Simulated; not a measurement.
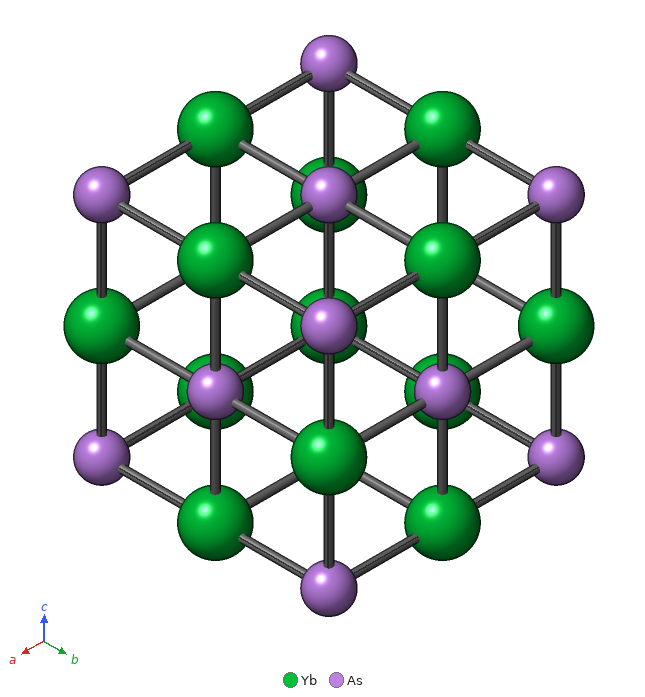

Shown here is a ball-and-stick view of the crystal, taken along [111]. The wireframe shows the conventional unit cell.

Edges and angles: a = 5.921 Å, b = 5.921 Å, c = 5.921 Å, α = 90.00°, β = 90.00°, γ = 90.00°.

Connected in the drawing: As–Yb up to 3.73 Å (cut-off distances).

The composition is YbAs.

Lattice type?

Answer. Face-centred cubic.

To which atoms is each Yb bonded?

Answer. Each Yb has six As in an octahedral arrangement at about 3.0 Å.

In how many dimensions do the bonds extend?

Answer. The bonds build a three-dimensional framework.

Origin of the cell: a structure type known for this compound. The cell was then strained or its atoms displaced on purpose. The program was used for an electronic-structure calculation on it.

Timing: the PBE single point with spin-orbit coupling behind this (2 atoms in its input) took 66 s of wall time on 4 threads of Arm Neoverse V2, with a peak memory of 0.89 GiB. The host was shared, and the program was a development build.
